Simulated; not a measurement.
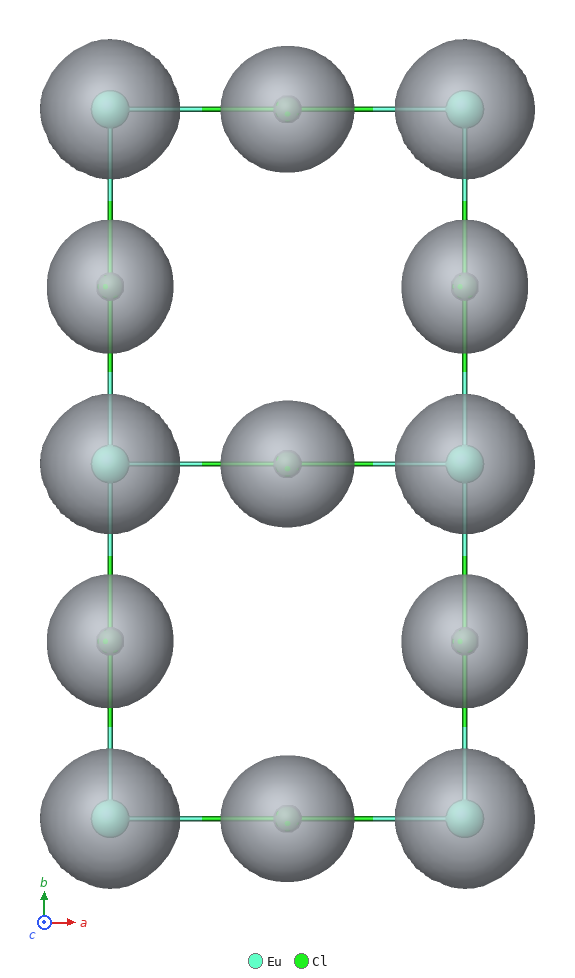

The picture shows: EuCl₃. Isosurface of the valence charge density (pseudo) at 0.6 e/Å³ (grey), seen along the c axis. Sticks mark near contacts.

Space group Pm-3m; started from the ReO3 prototype, which need not be the ambient phase; Hubbard U of 6 eV on Eu f only; spin-polarised.

These are results of an electronic-structure code, DFT PBE+U, scalar-relativistic, plane waves, PAW, not measurements.

Core electrons are frozen (PAW), and the valence fields are smoothed inside the atomic spheres.

How is the density connected at this value?

At this value the density breaks into separate islands; it holds about 70 % of the electrons treated as valence (semicore included). It bridges none of the near contacts. It is pinched off along the sampled Eu–Cl (2.70 Å) contacts. On the grid the lowest density along these lines, outside the cores, is 0.31 e/Å³ (Eu–Cl, 2.70 Å).

The PBE+U single point behind this (8 atoms in its input) needed 3.3 min (wall time) on 2 threads of Arm Neoverse V2, with a peak memory of 1.4 GiB. The host was shared with other jobs. The program was a development build.
